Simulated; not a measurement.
# Run report: SiO2, band-structure calculation (part 2 of 2)

SiO2 (slab, 3 atoms in the cell); DFT, HSE06, plane waves, PAW, no spin polarisation; cutoff 420 eV, 9×9×1 k-mesh, fixed occupations. The geometry comes from this level: r2SCAN (a point of a series of strains). It belongs to a series of runs on one base structure; here: uniaxial_y strain +1.5%.

Geometry of the input (Å; fractional positions):
```
2.5990  0.0000  0.0000
-1.2995  2.2845  0.0000
0.0000  0.0000  28.1291
Si 0.3325  0.6649  0.3200
O  0.6671  0.3342  0.3580
O  0.6671  0.3342  0.2819
```

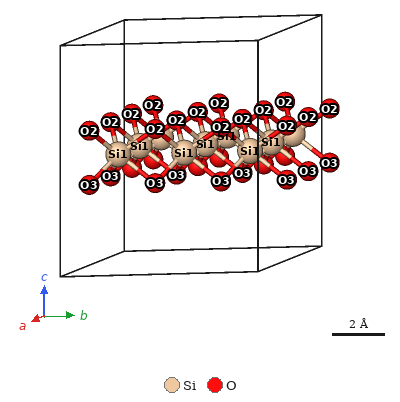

*The input geometry (ball-and-stick view of the 3 × 3 repeat of the cell, with the vacuum cut short, seen slightly off an axis; bonded neighbours outside the cell are drawn too; atoms are numbered from 1 in the order of the input).*

### Output, continued
```
SCF iter   1: F=—  HF=-1770.896590 eV  |F-HF|=—  |Δ(HF+E_count)|=         —  Δρ=4.06e-3  dr2=2.46e-2  ethr=3.12e-5  ⟨swp⟩=12.2  Hψ=1741  notcnv=1
preconditioner: auto → none  [insulator: Δε(μ)=5.168 eV  Ē_g=18.948 eV  n_scr=16 (ndim 8)  ℏωp=11.5 eV  f_vac=0.808]
SCF iter   2: F=—  HF=-1770.888162 eV  |F-HF|=—  |Δ(HF+E_count)|=   8.43e-3  Δρ=2.27e-3  dr2=3.81e-3  ethr=3.12e-5  ⟨swp⟩=4.2  Hψ=1019  notcnv=0  defer=1
SCF iter   3: F=—  HF=-1770.893944 eV  |F-HF|=—  |Δ(HF+E_count)|=   5.78e-3  Δρ=1.01e-3  dr2=1.38e-3  ethr=1.93e-5  ⟨swp⟩=4.4  Hψ=924  notcnv=0  defer=32
iter 4 solved again at ethr=3.77e-7 eV; its pass at ethr=8.30e-6 eV (dr2=6.04e-5 eV) is discarded
SCF iter   4: F=—  HF=-1770.893425 eV  |F-HF|=—  |Δ(HF+E_count)|=   5.19e-4  Δρ=2.33e-4  dr2=7.74e-5  ethr=3.77e-7  ⟨swp⟩=4.2  Hψ=1676  notcnv=0  defer=33
eigensolver tolerance schedule: the retry pair's looser diagonalisation over-reported the residual by 0.14 of it (diagonalisation noise at 0.15 of the residual, at the tolerance the schedule requests for it); recorded, not acted on — ethr = c·dr2/N_el stays at c = 1.0e-1
SCF iter   5: F=—  HF=-1770.893542 eV  |F-HF|=—  |Δ(HF+E_count)|=   1.17e-4  Δρ=1.44e-4  dr2=3.38e-5  ethr=3.30e-7  ⟨swp⟩=4.7  Hψ=882  notcnv=0  defer=35
SCF iter   6: F=-1770.893534 eV  HF=-1770.893532 eV  |F-HF|=1.95e-6  |Δ(HF+E_count)|=   9.95e-6  Δρ=3.48e-5  dr2=9.45e-7  ethr=1.94e-7  ⟨swp⟩=4.6  Hψ=1001  notcnv=0  defer=27
SCF 2 stopped early in 6 iterations: F = -1770.893534 eV  dr2 = 9.45e-7
  Residual-converged pass: ⟨swp⟩=7.0  Hψ=1380  notcnv=0  max |occ|·‖R‖ = 6.4e-6 eV (tolerance 6.7e-6 eV)  dr2=1.01e-6  dr2_onsite=4.99e-8  max |Δocc| = 0.0e0
  greatest PAW one-centre occupation: 0.875 electrons in one spin orbital (limit 2), on the O atom at site 2 (counted from 0), in its partial waves of l = 0
hybrid outer 1: dexx = +7.461e-3 eV, tail = 1.23e-5 eV
Exchange kernel: α = 0.2500, screened, ω = 0.2079 Å⁻¹, Wigner–Seitz truncation, v(0) = 1046.7295 eV·Å³, q-mesh 9×9×1, nearest image of the exchange supercell L = 23.39 Å, pair-density grid 16×16×192, without the augmentation charges, whose exchange is taken in its separable form by FFT convolution over the k-point mesh (the finest that the files' search goes to), smooth part of the exact exchange by density-matrix convolution
Frozen-core exchange: fock
SCF iter   1: F=—  HF=-1770.893530 eV  |F-HF|=—  |Δ(HF+E_count)|=         —  Δρ=2.44e-5  dr2=4.49e-7  ethr=3.86e-7  ⟨swp⟩=6.5  Hψ=933  notcnv=0
preconditioner: auto → none  [insulator: Δε(μ)=5.113 eV  Ē_g=18.882 eV  n_scr=16 (ndim 8)  ℏωp=11.5 eV  f_vac=0.810]
SCF iter   2: F=—  HF=-1770.893530 eV  |F-HF|=—  |Δ(HF+E_count)|=   1.74e-7  Δρ=1.08e-5  dr2=1.35e-7  ethr=2.52e-9  ⟨swp⟩=5.2  Hψ=1238  notcnv=0  defer=49
SCF iter   3: F=—  HF=-1770.893530 eV  |F-HF|=—  |Δ(HF+E_count)|=   1.95e-8  Δρ=1.89e-6  dr2=1.35e-8  ethr=5.54e-10  ⟨swp⟩=4.1  Hψ=969  notcnv=0  defer=50
SCF iter   4: F=—  HF=-1770.893530 eV  |F-HF|=—  |Δ(HF+E_count)|=   1.54e-7  Δρ=2.66e-6  dr2=7.79e-9  ethr=9.10e-12  ⟨swp⟩=6.0  Hψ=1462  notcnv=0  defer=57
SCF iter   5: F=-1770.893530 eV  HF=-1770.893530 eV  |F-HF|=1.72e-9  |Δ(HF+E_count)|=   1.50e-9  Δρ=1.46e-6  dr2=2.09e-9  ethr=9.10e-12  ⟨swp⟩=4.2  Hψ=933  notcnv=0  defer=55
SCF 3 converged in 5 iterations: F = -1770.893530 eV  dr2 = 2.09e-9
  Residual-converged pass: ⟨swp⟩=4.8  Hψ=955  notcnv=0  max |occ|·‖R‖ = 5.3e-7 eV (tolerance 5.4e-7 eV)  dr2=2.09e-9  dr2_onsite=1.10e-10  max |Δocc| = 0.0e0
hybrid outer 2: dexx = +1.539e-7 eV, tail = 7.75e-9 eV, Δε = 2.58e-3 eV (about 7.91e-5 eV left of the loop's levels), ΔF = 9.33e-3 eV/Å (tail 9.16e-4)
the search or the solves at the SCF's close seem to have found levels that the self-consistency loop had missed (the run counts 1). By its estimate they hold under 1e-12 electrons; where the run keeps them, the occupations were computed again with them
NSCF: frozen V_eff on 4 k-points
hybrid SCF converged: 2 outer / 11 inner (+3 warm-up), last move |dexx| = 1.54e-7 eV, tail = 7.75e-9 eV
Stability not checked: this state was not tested for a lower state beside it, because the functional holds exact exchange (a hybrid, or Hartree-Fock), whose exchange loop this test does not read (fock_operator; see scf.lower_state_search)
Free energy (F): -1770.893530 eV
Frozen-core exchange: fock
Harris-Foulkes:  -1770.893530 eV  (|F-HF|=1.72e-9)
Internal energy: -1770.893530 eV  (E = F + TS)
E sigma→0 (E₀):  -1770.893530 eV
Fermi energy:    -10.014666 eV
--- Per-component energies (eV) ---
  E_band       = -289.951273
  E_kinetic    = 403.314932
  E_local      = -23455.316397  (includes V_loc(G=0)·N_el)
  E_nonlocal   = 114.754983
  E_hartree    = 11494.668456
  E_xc         = -165.224527
  E_vxc        = -190.663726  (∫ρ·V_xc dr)
  E_exx        = -45.179462  (= α·E_x^exact, valence–valence)
  E_paw        = -823.759847  (= ΣΔE_a)
  E_vpaw       = -61.023460  (= ΣTr[D̂ρ^β])
  E_aug_tail   = 0.004861  (compensation charges beyond the density's cutoff)
  E_ewald      = 10705.955908
  E_core_change = -0.112436  (= ΣΔE_core)
  E_smearing   = -0.000000  (= −TS)
  E_closure    = 0.000000  (closes the sum)
  Σ components = -1770.893530   (vs F -1770.893530, Δ=2.27e-13)
--- Forces (eV/Å), atoms counted from 1 ---
  atom   1  Si    -0.00000000    -0.00088327     0.00000000
  atom   2  O      0.00000000     0.00043947    -0.28280878
  atom   3  O      0.00000000     0.00043947     0.28280878
  max |Σ_I F_I| component: 4.32e-6 eV/Å
--- 2D stress c σ (N/m, compression-positive) ---
       -1.961181      -0.000000       0.000000
       -0.000000      -5.233116       0.000000
        0.000000       0.000000       0.000000
  P = ½ c Tr σ = -3.5971 N/m
--- Band table (eV; the first three rows and the last of 25) ---
  k-point 0: bands = ["-33.4663", "-30.0233", "-16.9956", "-12.1743", "-12.0776", "-11.2187", "-10.5764", "-10.5347", "-4.9020", "-0.2859", "-0.1593", "0.4945"]
  k-point 1: bands = ["-33.2488", "-29.8601", "-16.8576", "-13.3875", "-12.2851", "-11.3898", "-11.0990", "-10.6856", "-4.0382", "0.1015", "0.1638", "0.8972"]
  k-point 2: bands = ["-32.6449", "-29.4149", "-16.8552", "-15.3528", "-13.1603", "-12.7695", "-11.0490", "-10.8080", "-3.0667", "0.4556", "1.1568", "1.2002"]
  k-point 24: bands = ["-31.3648", "-28.5029", "-18.5834", "-15.3928", "-15.0955", "-14.9155", "-12.6447", "-10.2589", "-2.6493", "0.1994", "3.1080", "3.9710"]
  the weakly bound empty levels are not read free of the cell's end (exact_exchange)
```

### File bands.tsv
```
# k_distance	band_0	band_1	band_2	band_3	band_4	band_5	band_6	band_7	band_8	band_9	band_10	band_11
# fermi_ev = -10.014666
# lock_threshold_ev = 1e-6
# [0, 0, 0] at k_distance = 0.000000
# [0.5, 0, 0] at k_distance = 1.390655
# [0.3333333333, 0.3333333333, 0] at k_distance = 2.187595
# [0.34375, 0.328125, 0] at k_distance = 2.212778
# levels_relative_to = fermi_ev
# free_energy_ev = -1770.893530
# largest_residual_norms_ev = 1.859e-4 2.997e-4 1.511e-3 1.247e-3 1.195e-3 1.006e-3 1.544e-3 1.654e-3 1.182e-3 1.678e-3 2.156e-3 3.203e-3
0.000000	-23.451623	-20.008664	-6.980952	-2.159622	-2.062896	-1.204055	-0.561748	-0.520009	5.112621	9.728768	9.855406	10.509180
1.390655	-20.995588	-18.260644	-10.080658	-6.199963	-4.801950	-3.776306	-1.814826	-0.123390	5.713344	8.865464	13.450670	15.298306
2.187595	-20.669734	-18.037930	-8.333802	-8.013047	-5.151892	-4.498315	-4.278551	0.000000	7.546153	10.130655	16.000573	16.287291
2.212778	-20.668501	-18.036739	-8.357199	-7.986717	-5.163592	-4.497423	-4.266054	0.000602	7.543781	10.124667	15.941719	16.272930
```

### File rho_z.tsv
```
# z_ang	rho[e/angstrom^3]
# format = dft-planar-average/11
# lattice	2.598970265	-0.000000000	0.000000000
# lattice	-1.299485133	2.284535888	0.000000000
# lattice	0.000000000	0.000000000	28.129083038
# sites	3
# site	14	0.000000000	1.519076800	9.000000000
# site	8	1.299485133	0.763485525	10.070458939
# site	8	1.299485133	0.763485525	7.929541060
0.000000	4.565211e-6
0.146506	-4.599815e-6
0.293011	4.703045e-6
0.439517	-4.719961e-6
0.586023	4.809262e-6
0.732528	-4.807366e-6
0.879034	4.881092e-6
1.025539	-4.859353e-6
1.172045	4.917689e-6
1.318551	-4.874313e-6
1.465056	4.916317e-6
1.611562	-4.849620e-6
1.758068	4.874977e-6
1.904573	-4.784075e-6
2.051079	4.791294e-6
2.197585	-4.672851e-6
2.344090	4.663820e-6
2.490596	-4.515623e-6
2.637102	4.492199e-6
2.783607	-4.298218e-6
2.930113	4.276744e-6
3.076618	-4.023924e-6
3.223124	4.030273e-6
3.369630	-3.631383e-6
3.516135	3.791055e-6
3.662641	-3.099550e-6
3.809147	3.684058e-6
3.955652	-2.068183e-6
4.102158	4.103035e-6
4.248664	-1.075282e-7
4.395169	6.157945e-6
4.541675	5.324804e-6
4.688181	1.344528e-5
4.834686	1.924932e-5
4.981192	3.610571e-5
5.127697	6.204348e-5
5.274203	1.065457e-4
5.420709	1.845391e-4
5.567214	3.193836e-4
5.713720	5.646168e-4
5.860226	9.735255e-4
6.006731	1.703155e-3
6.153237	2.985438e-3
6.299743	5.291696e-3
6.446248	9.328964e-3
6.592754	1.661525e-2
6.739259	2.982249e-2
6.885765	5.378919e-2
7.032271	9.704780e-2
7.178776	1.752524e-1
7.325282	3.126748e-1
7.471788	5.396297e-1
7.618293	8.294288e-1
7.764799	1.074427e0
7.911305	1.198337e0
8.057810	1.193357e0
8.204316	1.060655e0
8.350822	8.431698e-1
8.497327	6.295853e-1
8.643833	4.693177e-1
8.790338	3.627364e-1
8.936844	3.102006e-1
9.083350	3.140887e-1
9.229855	3.743252e-1
9.376361	4.880785e-1
9.522867	6.562230e-1
9.669372	8.748623e-1
9.815878	1.085737e0
9.962384	1.201763e0
10.108889	1.188978e0
10.255395	1.047121e0
10.401900	7.894279e-1
10.548406	5.029092e-1
10.694912	2.889203e-1
10.841417	1.616580e-1
10.987923	8.941930e-2
11.134429	4.961021e-2
11.280934	2.748575e-2
11.427440	1.534762e-2
11.573946	8.614796e-3
11.720451	4.900375e-3
11.866957	2.753224e-3
12.013463	1.583363e-3
12.159968	8.964924e-4
12.306474	5.284709e-4
12.452979	2.902828e-4
12.599485	1.760563e-4
12.745991	9.426526e-5
12.892496	6.194819e-5
13.039002	2.915152e-5
13.185508	2.191041e-5
13.332013	8.668612e-6
13.478519	8.611483e-6
13.625025	2.191668e-6
13.771530	3.247605e-6
13.918036	6.368805e-7
14.064542	1.117235e-6
14.211047	5.301579e-7
14.357553	-1.299834e-7
14.504058	9.202026e-7
14.650564	-9.006382e-7
14.797070	1.409054e-6
14.943575	-1.531196e-6
15.090081	1.900631e-6
15.236587	-2.042612e-6
15.383092	2.352049e-6
15.529598	-2.493419e-6
15.676104	2.756697e-6
15.822609	-2.880774e-6
15.969115	3.112448e-6
16.115620	-3.218392e-6
16.262126	3.420945e-6
16.408632	-3.506673e-6
16.555137	3.682934e-6
16.701643	-3.749939e-6
16.848149	3.900770e-6
16.994654	-3.949100e-6
17.141160	4.075859e-6
17.287666	-4.106196e-6
17.434171	4.210556e-6
17.580677	-4.222534e-6
17.727183	4.305068e-6
17.873688	-4.300008e-6
18.020194	4.361698e-6
18.166699	-4.339372e-6
18.313205	4.381500e-6
18.459711	-4.342561e-6
18.606216	4.365615e-6
18.752722	-4.310680e-6
18.899228	4.315446e-6
19.045733	-4.245445e-6
19.192239	4.232530e-6
19.338745	-4.147678e-6
19.485250	4.118424e-6
19.631756	-4.019153e-6
19.778262	3.974434e-6
19.924767	-3.861479e-6
20.071273	3.802045e-6
20.217778	-3.676398e-6
20.364284	3.603062e-6
20.510790	-3.465463e-6
20.657295	3.379279e-6
20.803801	-3.230317e-6
20.950307	3.131974e-6
21.096812	-2.972679e-6
21.243318	2.863659e-6
21.389824	-2.694981e-6
21.536329	2.575776e-6
21.682835	-2.399323e-6
21.829340	2.270199e-6
21.975846	-2.084328e-6
22.122352	1.949274e-6
22.268857	-1.756445e-6
22.415363	1.611117e-6
22.561869	-1.413711e-6
22.708374	1.263544e-6
22.854880	-1.061315e-6
23.001386	9.072373e-7
23.147891	-7.045959e-7
23.294397	5.476729e-7
23.440903	-3.391058e-7
23.587408	1.791595e-7
23.733914	3.138657e-8
23.880419	-1.932659e-7
24.026925	4.065138e-7
24.173431	-5.650288e-7
24.319936	7.774470e-7
24.466442	-9.366234e-7
24.612948	1.146365e-6
24.759453	-1.301771e-6
24.905959	1.509867e-6
25.052465	-1.661295e-6
25.198970	1.866094e-6
25.345476	-2.012909e-6
25.491982	2.213428e-6
25.638487	-2.354012e-6
25.784993	2.548946e-6
25.931498	-2.682337e-6
26.078004	2.870907e-6
26.224510	-2.995857e-6
26.371015	3.177090e-6
26.517521	-3.292579e-6
26.664027	3.465238e-6
26.810532	-3.570236e-6
26.957038	3.733324e-6
27.103544	-3.826667e-6
27.250049	3.979514e-6
27.396555	-4.059550e-6
27.543060	4.201581e-6
27.689566	-4.267474e-6
27.836072	4.397503e-6
27.982577	-4.448142e-6
```

### Results in brief

```tsv
quantity	value
outcome	converged
electrons treated	16
free energy	−1770.8935 eV
Fermi energy	−10.015 eV
gap on the k-point mesh	5.11 eV
largest force (length of the vector)	0.283 eV/Å
hardware	4 threads of Intel Xeon @ 2.50GHz (Skylake/Cascade Lake), 32 GiB of memory available, shared host
wall time	2.1 min (CPU time 7.8 min)
peak memory	3.7 GiB
```

### Notes

Warnings of the run: the exchange loop's threshold is looser than advised for the stress; the SCF threshold is looser than advised for the printed stress.
